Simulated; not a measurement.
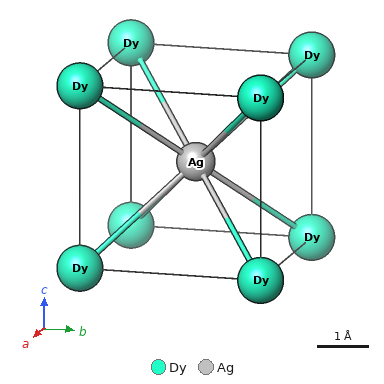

Ball-and-stick representation of a periodic structure, projected slightly off an axis. The conventional unit cell is drawn as a box.

What composition does the cell have?

DyAg. The cell holds 1 Dy, 1 Ag, counting shared atoms by their share.

Which space group does it belong to?

Pm-3m (No. 221), with Dy on 1a and Ag on 1b.

To which atoms is each Ag bonded?

Eight Dy in a cubic arrangement at about 3.2 Å.

What is the topology of the bonding, in broad terms?

The bonds build a three-dimensional framework.

Its origin is a structure type known for this compound. The cell was then strained or its atoms displaced on purpose. The program was used for an electronic-structure calculation on it.

Time and hardware: the PBE+U single point behind this (2 atoms in its input) took 15 s (wall time) on 2 threads of Arm Neoverse V1, with a peak memory of 0.49 GiB. The host was shared, and the program was a development build.
